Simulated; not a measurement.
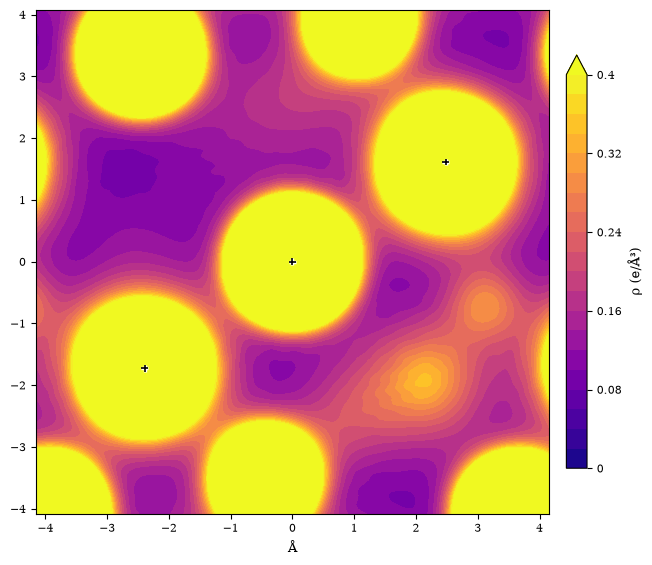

The valence electron density on a plane through atoms (crosses mark nuclei in the plane).

These are results of DFT PBEsol, scalar-relativistic, plane waves, PAW, not measurements.

Candidates:
A. La$_{8}$Ag$_{7}$S$_{8}$O$_{8}$ (cell with a defect), a = 8.06 Å, b = 8.06 Å, c = 8.85 Å, α = 90.00°, β = 90.00°, γ = 90.00°. Spin-polarised.
B. GdAg, a = 3.61 Å, b = 3.61 Å, c = 3.61 Å, α = 90.00°, β = 90.00°, γ = 90.00°. Space group Pm-3m; a generated structure, not necessarily the stable one; built by placing these elements on a known structure type; spin-polarised.
C. GdRh (cell with a defect), a = 6.81 Å, b = 7.61 Å, c = 7.61 Å, α = 78.46°, β = 63.43°, γ = 63.43°. Built by placing these elements on a known structure type; spin-polarised.

Which system is this?

Answer. Candidate C: GdRh on the (110) plane of the calculation cell, which holds Gd and Rh.

Wall-clock times: PBEsol cell relaxation (2 atoms), 3.7 s; PBEsol relaxation (2 runs, 16 to 31 atoms), 56 s to 10 min each. They ran on 8 threads of Intel Xeon 6975P-C (Granite Rapids). Each time covers all that its run computed. The hosts were shared with other jobs. The program was a development build.
